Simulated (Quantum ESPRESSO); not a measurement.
Relaxation of cell and atoms of BAs

BAs (Pmmm, 2 atoms in the cell), computed with Kohn-Sham DFT of a periodic cell, BLYP with D3M, PseudoDojo 0.4 SR PBE stringent, no spin polarisation (Quantum ESPRESSO 7.5).

The structure was made by a generator; it need not be a known phase.

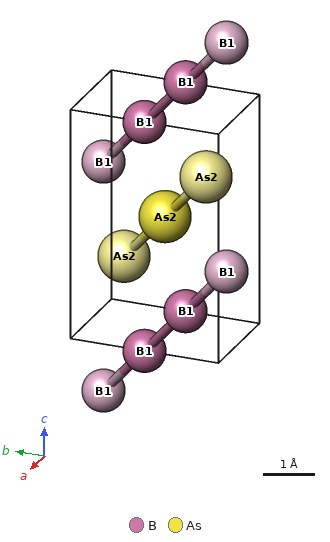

**Figure 1.** The structure (ball-and-stick view of the cell of the calculation, seen at an oblique angle; neighbours outside the cell are drawn fainter; atoms are numbered from 1 in the order of the input). An atom can appear more than once, as a periodic image. Near neighbours in the periodic cell (some may lie outside the picture): B has 2 B at 2.13 Å; As has 2 As at 2.13 Å.

### Key numbers

- outcome: converged
- space group (tolerance 0.01 Å): Pmmm (47)
- electrons treated: 26
- free energy: −8379.0519 eV
- Fermi energy: 10.918 eV
- gap on the k-point mesh: none (metallic)
- pressure: 0.02 GPa
- final volume: 30.36 Å³
- largest force (length of the vector) at the end: under 0.001 eV/Å
- final cell: a = 2.508 Å, b = 2.474 Å, c = 4.891 Å, α = 90.00°, β = 90.00°, γ = 90.00°
- hardware: 1 thread of Intel Xeon (Granite Rapids), 16 GiB of memory available, shared host
- wall time: 3.5 min
- peak memory: 0.11 GiB

### Notes

Settings noted for this run: diagonalization set to rmm-paro; diago_david_ndim set to 3. Further notes kept with the run: potentials made for another functional. Points of doubt noted for this run: coarse mesh; potentials made for another functional. The k-point mesh may be coarse for a cell of this size, so the results may not be converged.

### Input
```python
import numpy as np
from ase.calculators.espresso import Espresso, EspressoProfile
from ase.io import read

atoms = read('BAs.xyz')

input_data = {
    'control': {'calculation': 'scf', 'prefix': 'pwscf', 'outdir': './tmp', 'tprnfor': True, 'tstress': True, 'disk_io': 'low'},
    'system': {'ecutwfc': 104.0, 'nbnd': 20, 'input_dft': 'blyp', 'occupations': 'smearing', 'smearing': 'fd', 'degauss': 0.00367493, 'vdw_corr': 'grimme-d3', 'dftd3_version': 5},
    'electrons': {'conv_thr': 4e-10, 'electron_maxstep': 120, 'mixing_beta': 0.5, 'diagonalization': 'rmm-paro', 'diago_david_ndim': 3},
}
pseudopotentials = {'B': 'B.upf', 'As': 'As.upf'}
profile = EspressoProfile(command='pw.x', pseudo_dir='pseudo')
dft = Espresso(profile=profile, input_data=input_data, pseudopotentials=pseudopotentials, kpts=(7, 4, 3), koffset=(0, 0, 0))
atoms.calc = dft

from ase.optimize import LBFGS
from ase.filters import FrechetCellFilter
done = LBFGS(FrechetCellFilter(atoms), trajectory='opt.traj').run(fmax=0.02, steps=30)
print('converged', done)
print('cell (A)', np.round(atoms.cell.cellpar(), 5))
print(f'energy {atoms.get_potential_energy():.8f} eV')
print('forces (eV/A)')
print(np.round(atoms.get_forces(), 6))
print('stress (eV/A^3, Voigt)')
print(np.round(atoms.get_stress(), 8))
print(f'Fermi level {dft.get_fermi_level():.4f} eV')
```

### File BAs.xyz
```
2
Lattice="2.1275493300 0.0000000000 0.0000000000 0.0000000000 3.1740629400 0.0000000000 0.0000000000 0.0000000000 4.9509801800" Properties=species:S:1:pos:R:3 pbc="T T T"
B      0.0000000000      1.5870314700      0.0000000000
As     1.0637746650      1.5870314700      2.4754900900
```

Command:
```bash
OMP_NUM_THREADS=1 python run.py
```

### Log
```
Step          Energy          fmax
LBFGS:    0    -8377.967961        2.273721
LBFGS:    1    -8378.050148        1.824511
LBFGS:    2    -8378.520197        1.925174
LBFGS:    3    -8378.658851        1.516543
LBFGS:    4    -8378.707967        1.493002
LBFGS:    5    -8378.965052        1.109329
LBFGS:    6    -8378.958152        1.419988
LBFGS:    7    -8379.043020        0.421519
LBFGS:    8    -8379.045717        0.247816
LBFGS:    9    -8379.043972        0.467895
LBFGS:   10    -8379.050968        0.085824
LBFGS:   11    -8379.051013        0.024057
LBFGS:   12    -8379.051161        0.004000
converged True
cell (A) [ 2.50845  2.4742   4.89132 90.      90.      90.     ]
energy -8379.05116130 eV
forces (eV/A)
[[0. 0. 0.]
 [0. 0. 0.]]
stress (eV/A^3, Voigt)
[-1.2854e-04 -6.3350e-05 -2.6351e-04 -0.0000e+00 -0.0000e+00 -0.0000e+00]
Fermi level 10.9182 eV
```

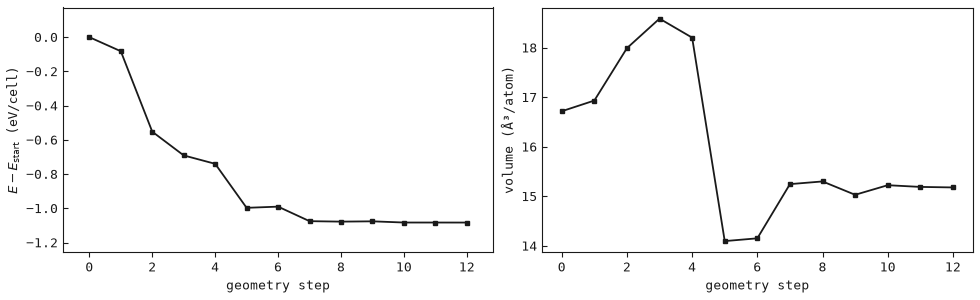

**Figure 2.** Progress of the relaxation, step by step (steps are counted from 0).

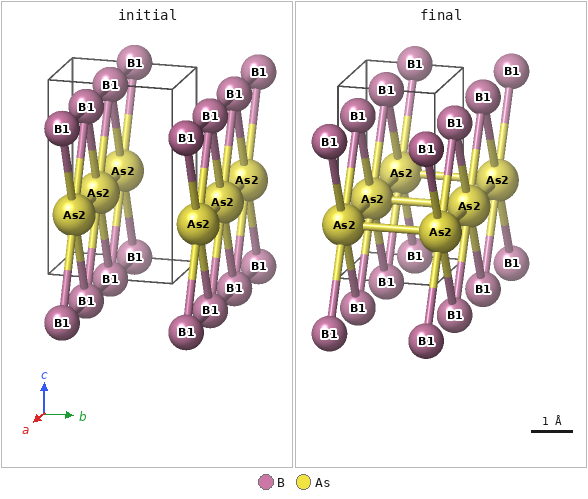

**Figure 3.** Before (left) and after (right) the relaxation, at one scale (ball-and-stick view of the cell of the calculation, repeated 3 × 2 × 1, seen slightly off an axis). Over 12 geometry steps the energy falls by 1.083 eV per cell of the calculation. All forces vanish by symmetry, so only the cell relaxes. No atom moves by more than 0.005 Å relative to the cell. The volume changes by −9.2 %, with a 2.128 → 2.508 Å (+17.9 %), b 3.174 → 2.474 Å (−22.0 %), c 4.951 → 4.891 Å (−1.2 %). Distances before and after: As2–As2 3.174 → 2.474 Å, B1–B1 2.128 → 2.508 Å, B1–As2 2.694 → 2.749 Å. New near contacts form: As2–As2 (3.17 → 2.47 Å). Among the angles that change: As2–B1–As2 46.5° → 54.3°, B1–As2–B1 46.5° → 54.3°, As2–B1–As2 133.5° → 125.7°. The space group stays Pmmm (No. 47). (Atoms are counted from 1 in the order of the input.)
